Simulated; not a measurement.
## Geometry relaxation of PbSe (part 1 of 2)

The run: geometry relaxation of PbSe (P4/nmm, 4 atoms in the cell). Method and program: DFT PBE, scalar-relativistic, plane waves, PAW, no spin polarisation.

The structure was built on a prototype by a generator; it need not be a known phase. It belongs to a series of runs on one base structure; here: volume × 1.040. Figures and captions count atoms from 1; the log counts them from 0 in places.

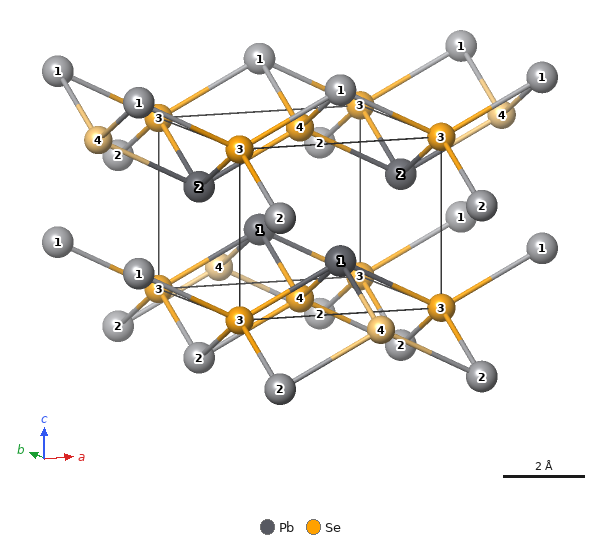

**Figure 1.** The input geometry (ball-and-stick view of the cell of the calculation, seen slightly off an axis; neighbours outside the cell are drawn fainter; atoms are numbered from 1 in the order of the input). Near neighbours in the crystal (not all of them lie inside the picture): Pb has 4 Se at 3.01 Å; Se has 4 Pb at 3.01 Å.

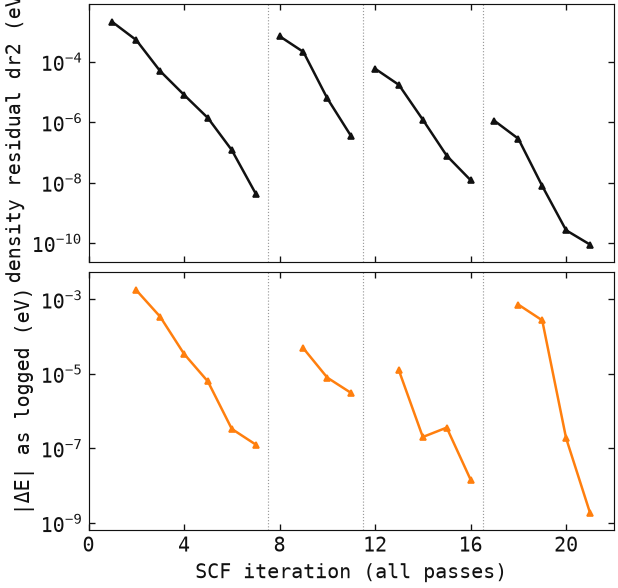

**Figure 2.** Convergence of the self-consistent field: density residual dr2 and size of the energy change against the SCF iteration. The dotted lines part the SCF passes of the relaxation: geometry steps, rejected trials and re-solves on a re-selected basis. The passes take 7, 4, 5 and 5 iterations.

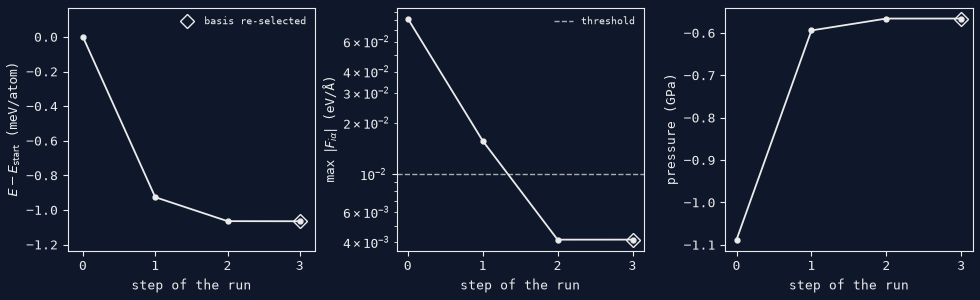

**Figure 3.** Progress of the relaxation, step by step (the first geometry is step 0 here and step 1 in the log).

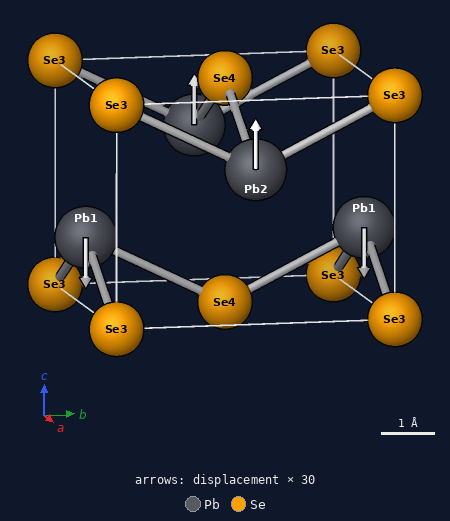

**Figure 4.** The starting structure with the displacements (without the part carried along by the change of the cell) as white arrows, magnified 30 times (ball-and-stick view of the cell of the calculation, seen slightly off an axis). After 2 geometry steps the energy has fallen by 1.1 meV per atom. The largest force component goes from 0.082 to 0.0041 eV/Å. The pressure goes from −1.09 to −0.57 GPa. The largest moves relative to the cell, 0.034 Å, are those of Pb1 and Pb2. Se stays in place. The drawn cell changes at constant volume: a = b 5.404 → 5.380 Å (−0.4 %), c 4.303 → 4.340 Å (+0.9 %). Distances before and after: Pb1–Se3 3.014 → 2.994 Å. The space group stays P4/nmm (No. 129). A last SCF at the same geometry on a re-selected plane-wave basis shifts the energy by next to nothing (0.0 meV per atom). (Atoms are counted from 1 in the order of the input.)

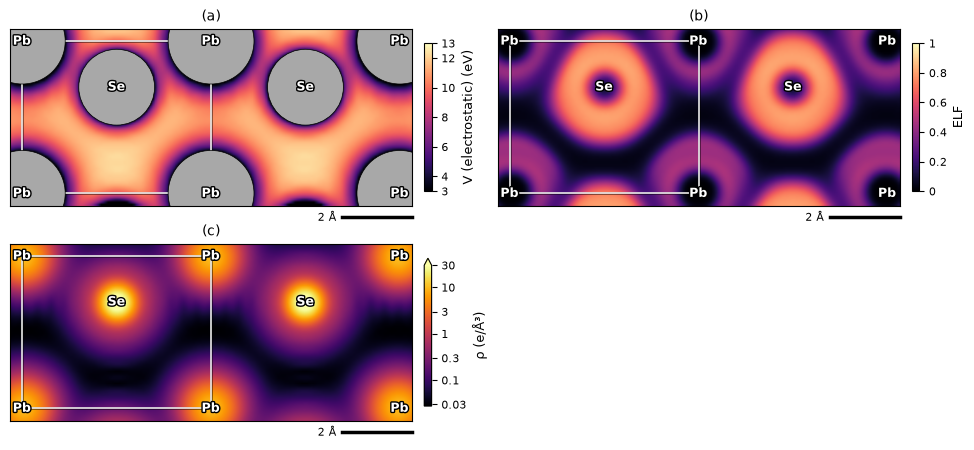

**Figure 5.** (a) electrostatic potential energy of an electron; (b) ELF; (c) valence charge density (pseudo) on the (100) plane of the conventional cell. Grey discs, where drawn, cover atomic cores. Atoms in the plane: Pb and Se. Pb–Se (2.99 Å): the density is about 0.24 e/Å³ at the midpoint; the ELF peaks at about 0.80 in the valence shell of Se, 0.9 Å from its nucleus, and drops to about 0.25 between the two atoms. Away from the nuclei the density in this plane falls to 0.03 e/Å³ at its lowest. Outside the cores the potential energy rises away from the atoms and is highest about 2.0 Å from the nearest atoms; outside the discs it spans about 9 eV, and its zero is arbitrary. The plotted fields are those of the smooth pseudo-waves, so they aren't physical inside the PAW spheres.

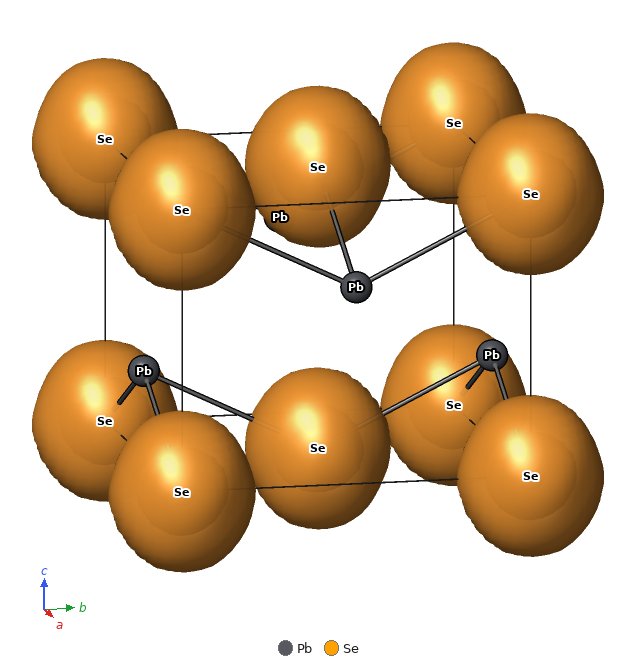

**Figure 6.** Isosurface of the ELF at 0.75 (orange), seen slightly off an axis. Only the valence region is drawn (cores and ρ < 0.01 e/Å³ removed). Sticks mark near contacts. The outline is the cell set on symmetry axes. Along the contacts the grid gives the following. Pb–Se (2.99 Å): the ELF peaks at about 0.80 in the valence shell of Se, 0.9 Å from its nucleus, and drops to about 0.25 between the two atoms.

The input and output of the run follow.

The input
```yaml
crystal:
  lattice:
    - [5.4035739689, 0.0, 0.0]
    - [0.0, 5.4035739689, 0.0]
    - [0.0, 0.0, 4.3026226365]
  atoms:
    - { symbol: Pb, position: [0.5, 0.0, 0.3104161332] }
    - { symbol: Pb, position: [0.0, 0.5, 0.6895838668] }
    - { symbol: Se, position: [0.0, 0.0, 0.0] }
    - { symbol: Se, position: [0.5, 0.5, 0.0] }
basis:
  ecutwfc: 420
  ecutrho_ratio: 4
kpoints:
  mp_grid: { grid: [6, 6, 8] }
hamiltonian:
  xc: pbe
scf:
  occupations: { method: gaussian, width: 0.05 }
output:
  forces: true
  stress: true
  eigenvalues: true
  write_density: true
  write_potential: true
  elf: true
  volumetric_format: npy
relax:
  f_tol: 0.01
  max_steps: 40
  cell: { stress_tol: 0.1, fix: [volume] }
```

Run as:
```bash
dft run input.yaml --threads 2 --pin off --max-ram 2662MiB --backend cpu --events-out ev --progress --plain --runs-dir out
```

The program's output
```
Engine: dft, aarch64-unknown-linux-gnu
Pseudopotentials: kind: paw
Pseudopotential: Pb, paw, valence charge 14, recommended cutoff 420 eV (normal), Pb.paw
Pseudopotential: Se, paw, valence charge 16, recommended cutoff 420 eV (normal), Se.paw
Functional definition: PBE
  parameter kappa = 0.804
  parameter beta = 0.06672455060314922
  exchange = pbe_x(kappa = kappa, mu = beta*pi^2/3)
  correlation = pbe_c(beta = beta)
Crystal: 4 atoms, lattice volume = 125.631 Å³
Basis set: ecut = 420 eV, 2435 PW (Γ), exchange–correlation on 80×80×60 points (8 copies of the dense FFT grid, shifted against one another)
Bands: 36, of which v1, the nominal top of the filled ones, is band 30 counted from 1 (29 counted from 0)
Symmetry: 16 space group operations
Space group: P4/nmm (ITA 129), of the structure as read, at distance tolerance 5.0e-5 Å
k-points: 50 of 288
Non-local potential: Pb, projectors of the file, l = 0: 2, l = 1: 2, l = 2: 2, l = 3: 2
Non-local potential: Se, projectors of the file, l = 0: 2, l = 1: 2, l = 2: 3, l = 3: 1
PAW form: soft (Blöchl's): semilocal exchange-correlation on the pseudo side does not see the compensation charge
PAW one-centre angular grid: Pb, 590 points (default); XC on 64 Gauss nodes
PAW one-centre angular grid: Se, 590 points (default); XC on 64 Gauss nodes
Initial density: superposition of atomic densities (neutral atoms: chi_scale 0, normalization atom), corrected by the library's trained network
Initial wavefunctions: pseudopotential atomic-orbital guess
Functional: x = pbe(κ = 0.804, μ = 0.2195149727645171), c = pbe(β = 0.06672455060314922)
SCF iter   1: F=—  HF=-34752.548268 eV  |F-HF|=—  |Δ(HF+E_count)|=         —  Δρ=1.23e-3  dr2=2.09e-3  ethr=1.77e-3  ⟨swp⟩=7.0  Hψ=7322  notcnv=0
preconditioner: auto → Resta (q_TF=auto, 2.412 Å⁻¹)  ε∞=3.2  [insulator: Δε(μ)=0.510 eV  Ē_g=14.075 eV  σ=0.050 eV  W_gap=1.00  n_scr=30 (ndim 8)  ℏωp=21.0 eV  f_vac=0.000  D(μ)=0.00/eV (n_scr^D=0)  ε∞_Penn≈3.2]
SCF iter   2: F=—  HF=-34752.546511 eV  |F-HF|=—  |Δ(HF+E_count)|=   1.76e-3  Δρ=6.81e-4  dr2=5.27e-4  ethr=3.49e-6  ⟨swp⟩=2.1  Hψ=3216  notcnv=0
SCF iter   3: F=—  HF=-34752.546853 eV  |F-HF|=—  |Δ(HF+E_count)|=   3.42e-4  Δρ=2.08e-4  dr2=4.95e-5  ethr=8.79e-7  ⟨swp⟩=2.4  Hψ=2912  notcnv=0
SCF iter   4: F=—  HF=-34752.546887 eV  |F-HF|=—  |Δ(HF+E_count)|=   3.44e-5  Δρ=8.46e-5  dr2=8.08e-6  ethr=8.25e-8  ⟨swp⟩=2.0  Hψ=3199  notcnv=0
SCF iter   5: F=—  HF=-34752.546894 eV  |F-HF|=—  |Δ(HF+E_count)|=   6.24e-6  Δρ=2.72e-5  dr2=1.38e-6  ethr=1.35e-8  ⟨swp⟩=2.0  Hψ=2707  notcnv=0
SCF iter   6: F=—  HF=-34752.546893 eV  |F-HF|=—  |Δ(HF+E_count)|=   3.33e-7  Δρ=1.05e-5  dr2=1.19e-7  ethr=2.30e-9  ⟨swp⟩=2.0  Hψ=3207  notcnv=0
SCF iter   7: F=-34752.546893 eV  HF=-34752.546893 eV  |F-HF|=1.95e-9  |Δ(HF+E_count)|=   1.27e-7  Δρ=2.16e-6  dr2=4.32e-9  ethr=1.67e-10  ⟨swp⟩=12.3  Hψ=12236  notcnv=0
SCF 1 converged in 7 iterations: F = -34752.546893 eV  dr2 = 4.32e-9
  greatest PAW one-centre occupation: 1.000 electrons in one spin orbital (limit 2), on the Se atom at site 3 (counted from 0), in its partial waves of l = 2
relax step   1: F+E_penalty+E_count = -34752.54689346 eV  Δ(F+E_penalty+E_count) = +0.000e0 eV  max|allowed force component| = 8.192e-2 eV/Å  Δτ_max = 0.0000 Å  P = -1.088 GPa  Ω = 125.631 Å³  fix = [volume]  reactions: volume -1.088 GPa  (7 SCF iters, dr2 threshold 1.00e-7 eV, accepted)
Basis set: ecut = 420 eV, 2459 PW (Γ), exchange–correlation on 80×80×60 points (8 copies of the dense FFT grid, shifted against one another)
Initial density: handed on by an earlier stage of this run
Initial wavefunctions: those handed on with the density
iter 1 solved again at ethr=1.37e-6 eV; its pass at ethr=3.10e-3 eV (dr2=8.22e-4 eV) is discarded
SCF iter   1: F=—  HF=-34752.550633 eV  |F-HF|=—  |Δ(HF+E_count)|=         —  Δρ=7.87e-4  dr2=7.09e-4  ethr=1.37e-6  ⟨swp⟩=2.4  Hψ=8686  notcnv=0
preconditioner: auto → Resta (q_TF=auto, 2.412 Å⁻¹)  ε∞=3.2  [insulator: Δε(μ)=0.537 eV  Ē_g=14.131 eV  σ=0.050 eV  W_gap=1.00  n_scr=30 (ndim 8)  ℏωp=21.0 eV  f_vac=0.000  D(μ)=0.00/eV (n_scr^D=0)  ε∞_Penn≈3.2]
SCF iter   2: F=—  HF=-34752.550585 eV  |F-HF|=—  |Δ(HF+E_count)|=   4.83e-5  Δρ=4.55e-4  dr2=2.13e-4  ethr=1.18e-6  ⟨swp⟩=2.1  Hψ=2446  notcnv=0
SCF iter   3: F=—  HF=-34752.550593 eV  |F-HF|=—  |Δ(HF+E_count)|=   7.91e-6  Δρ=6.47e-5  dr2=6.16e-6  ethr=3.55e-7  ⟨swp⟩=2.0  Hψ=2208  notcnv=0
SCF iter   4: F=-34752.550596 eV  HF=-34752.550596 eV  |F-HF|=2.69e-7  |Δ(HF+E_count)|=   3.06e-6  Δρ=1.70e-5  dr2=3.42e-7  ethr=6.67e-10  ⟨swp⟩=8.8  Hψ=13470  notcnv=0
SCF 2 converged in 4 iterations: F = -34752.550596 eV  dr2 = 3.42e-7
relax step   2: F+E_penalty+E_count = -34752.55059602 eV  Δ(F+E_penalty+E_count) = -3.703e-3 eV  max|allowed force component| = 1.574e-2 eV/Å  Δτ_max = 0.0368 Å  P = -0.594 GPa  Ω = 125.631 Å³  energy of the carried Pulay correction = +7.778e-18 eV  fix = [volume]  reactions: volume -0.594 GPa  (4 SCF iters, dr2 threshold 4.00e-7 eV, accepted)
Basis set: ecut = 420 eV, 2471 PW (Γ), exchange–correlation on 80×80×60 points (8 copies of the dense FFT grid, shifted against one another)
iter 1 solved again at ethr=2.36e-7 eV; its pass at ethr=3.10e-3 eV (dr2=1.42e-4 eV) is discarded
```

Cost: the PBE fixed-volume relaxation behind this (4 atoms in its input) needed 32 s of wall time on 2 threads of Arm Neoverse V2, with a peak memory of 0.51 GiB. The host was shared, and the program was a development build.
